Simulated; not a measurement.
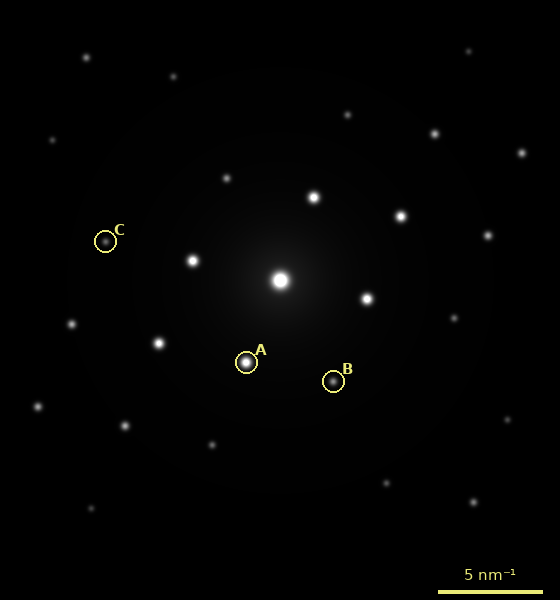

Kinematic zone-axis pattern, calculated for 200 keV electrons with B = 0.5 Å². The zone axis points towards the electron source and the pattern is seen from the source side.

Ge, space group P6_3/mmc (No. 194), a = 3.04 Å, c = 9.96 Å (hexagonal axes). Structure: the input geometry of an electronic-structure calculation (not necessarily at equilibrium); the starting structure was generated, so it need not be a known form of this composition.

```csv
atom,site,symmetry,x,y,z
Ge,2a,-3m.,0.0000,0.0000,0.0000
Ge,2c,-6m2,0.3333,0.6667,0.2500
```

Spot A is indexed -1 1 2 and spot B -1 0 4.

### Give hkl for C.

C = 2A − 2B = 0 2 -4 (d = 1.163 Å).

### Give [uvw].

The cross product of A and B is parallel to [421]; every spot obeys hu + kv + lw = 0.

The run behind this (4 atoms in its input) took 7.5 s of wall time on 2 threads (processor not recorded). The program was a development build.
